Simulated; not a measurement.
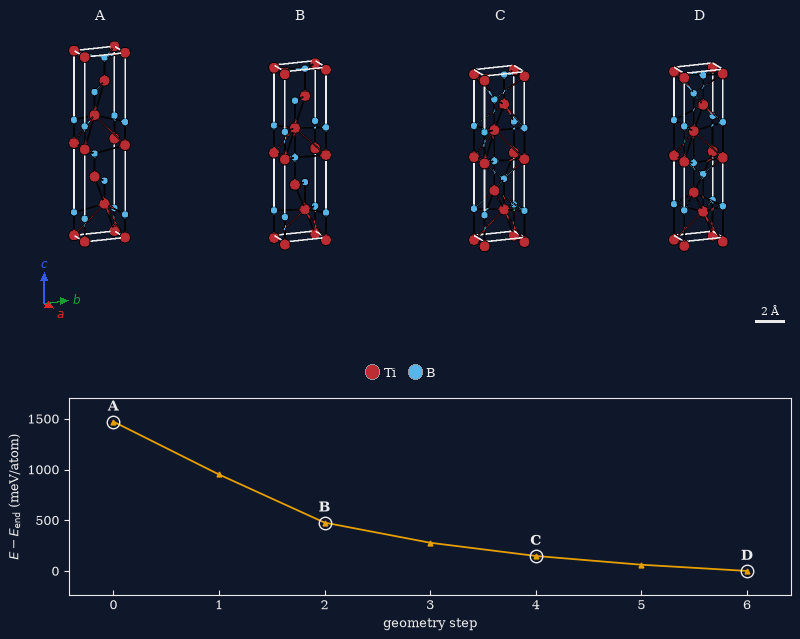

Frames of a relaxation of crystalline TiB (a generated structure, set up in P6_3mc), marked on the history of the run. The picture is a ball-and-stick view of the cell of the calculation, seen slightly off an axis.

Case: stacking ABCACB.

Method: DFT PBEsol, scalar-relativistic, plane waves, PAW. Set-up: plane-wave cutoff 420 eV; k-point mesh 12 × 12 × 4; occupations gaussian; smearing width 0.1 eV; no spin polarisation; cell and atoms relaxed; force threshold 0.01 eV/Å; at most 45 steps.

### What happens along the run?

The run was cut off at its time limit before the relaxation converged, so the last structure is only a point on the way. The largest moves relative to the cell, 0.83 Å, are those of B atoms. By element the largest moves are B 0.83 Å, Ti 0.75 Å. The drawn cell changes as follows: a = b 3.830 → 3.666 Å (−4.3 %), c 13.239 → 12.052 Å (−9.0 %); the volume changes by −16.6 %. Some distances before and after: B–Ti 3.535 → 2.354 Å, B–Ti 1.655 → 2.705 Å, B–Ti 3.535 → 2.517 Å, B–Ti 1.655 → 2.552 Å. New near contacts form: B–Ti (2.76 → 2.28 Å), B–Ti (3.53 → 2.35 Å), B–Ti (3.53 → 2.52 Å). Bond angles that change, for instance: Ti–B–Ti 104.0° → 62.9°, Ti–B–Ti 104.0° → 74.3°, Ti–B–Ti 114.3° → 100.9°. The space group stays P6_3mc (No. 186). Over 6 geometry steps the energy falls by 1472 meV per atom. Largest force component: 9.9 eV/Å at the start, 0.77 eV/Å at the end. Pressure: 20.05 GPa at the start and −1.69 GPa at the end. The run took 7.6 min on 1 thread of Arm Neoverse V2, on a shared host, peak memory 0.66 GiB. From step 0 to 2: B atoms move most (0.26 Å), volume −4.4 %, energy −995 meV per atom. From step 2 to 4: B atoms move most (0.35 Å), volume −8.4 %, energy −329 meV per atom. From step 4 to 6: B atoms move most (0.30 Å), volume −4.7 %, energy −148 meV per atom.
